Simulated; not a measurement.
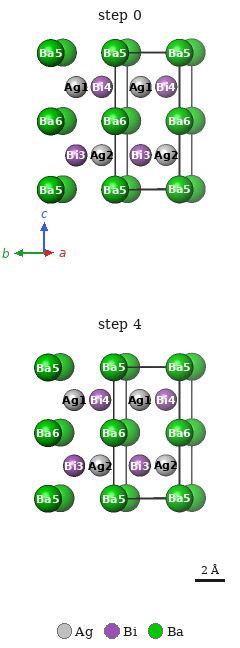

The structure of crystalline BaAgBi (a generated structure, set up in P6_3/mmc) before (top) and after (bottom) a relaxation, at one scale.

A spheres-only model of the cell of the calculation, repeated 1 × 2 × 1 with one cell outlined, seen from a free direction.

The start is a swapped structure.

These are results of an electronic-structure code, DFT, PAW plane waves, r2SCAN, not measurements. Set-up: plane-wave cutoff 500 eV; k-point mesh 8 × 8 × 4; occupations fermi dirac; smearing width 0.1 eV; no spin polarisation; cell and atoms relaxed; at most 60 steps.

Describe what moved and what it gained.

No atom moves by more than 0.005 Å relative to the cell. The volume changes by +0.1 %, with a = b 4.879 → 4.981 Å (+2.1 %), c 9.743 → 9.359 Å (−3.9 %). Some distances before and after: Ag1–Bi4 2.817 → 2.876 Å, Ag1–Ba5 3.724 → 3.707 Å, Bi3–Ba5 3.724 → 3.707 Å. The space group stays P6_3/mmc (No. 194). The energy falls by 78.2 meV per cell of the calculation in 3 accepted moves (4 points after the start). All forces vanish by symmetry, so only the cell relaxes. Pressure: 0.82 GPa at the start and 0.00 GPa at the end. At 1 point the geometry stayed and the basis and grid were re-selected for the new cell (energy shift of 0.4 meV per cell of the calculation at most each time). The run took about 5 core-minutes on a shared host.
